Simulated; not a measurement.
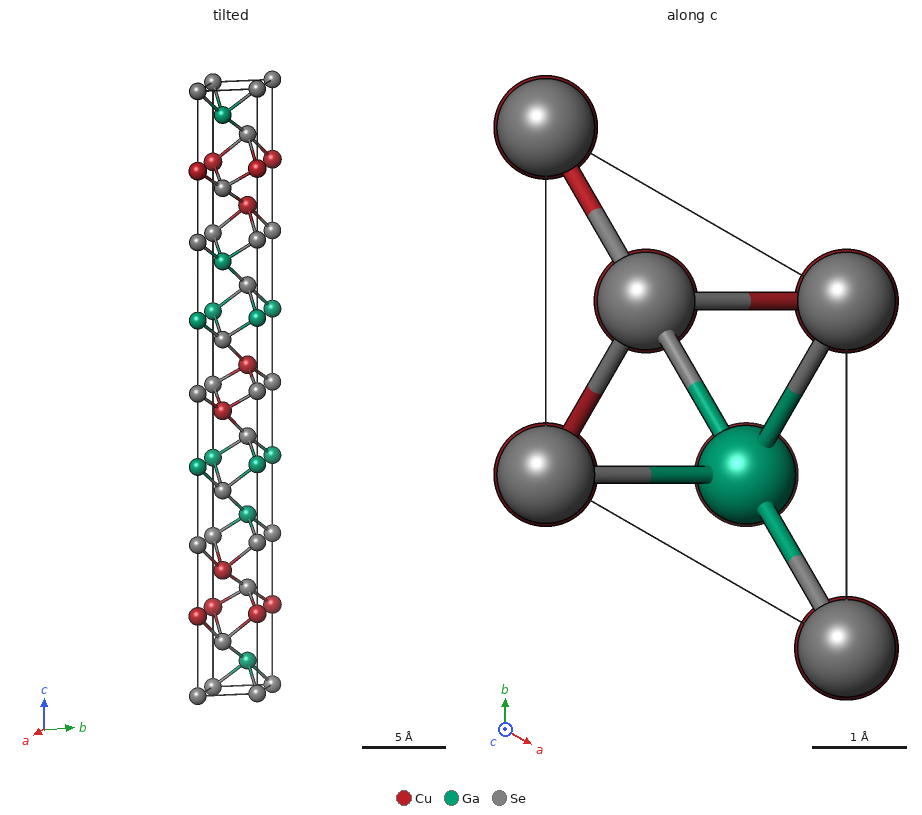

Drawn in the ball-and-stick manner and seen slightly off an axis and along the c axis. Thin lines show the conventional unit cell, with boundary atoms drawn in all their periodic places.

GaCuSe2, space group R-3m (No. 166), a = 3.728 Å, b = 3.728 Å, c = 36.932 Å, α = 90.00°, β = 90.00°, γ = 120.00°. The model was built from a structure type filled with these elements by a generator (whether the compound takes this form wasn't checked). Earlier steps of the study, as a rule a relaxation of our own, may have changed the cell and positions, so they can lie some per cent off the listed ones. It went into a calculation with the program.

This one geometry was computed with an electronic-structure code (DFT, plane waves, PAW) at three levels of theory: PBE with spin-orbit coupling, r2SCAN and PBE. It was relaxed beforehand with r2SCAN.

Question: Which level gives the highest pressure at this volume, and what does that say about its equilibrium volume?

Answer: Highest: PBE with spin-orbit coupling (2.3 GPa) and PBE (2.3 GPa), which points to the largest equilibrium volume. Lowest, with the smallest volume: r2SCAN (0.0 GPa). Levels within 0.5 GPa of each other can't be told apart.

Question: How does the band gap change with the level of theory?

Answer: All levels give a metal.

Question: Collect the results in a table.

Answer:
| level | cutoff (eV) | k-mesh of the run's cell | gap (eV) | pressure (GPa) |
| --- | --- | --- | --- | --- |
| PBE with spin-orbit coupling | 420 | 8×8×8 | metal | 2.3 |
| r2SCAN | 500 | 8×8×8 | metal | 0.0 |
| PBE | 420 | 8×8×8 | metal | 2.3 |

Gaps are taken on the k-mesh, the band path or extra points of each run.

Cost: 3 timed runs behind this (inputs of 8 atoms) needed 16 to 39 s of wall time each, on 2 threads of AMD EPYC 7R13 (Zen 3), plus one NVIDIA H100 GPU for one of the runs. For example: PBE band structure, 26 s on 2 threads; r2SCAN single point, 39 s on 2 threads. Launch command of the longest: `dft run input.yaml --threads 2 --pin off --max-ram 29491MiB --backend cpu --events-out ev --progress --plain --runs-dir out`. Each time covers all that its run computed. The hosts were shared, so the times are rough. The program was a development build.
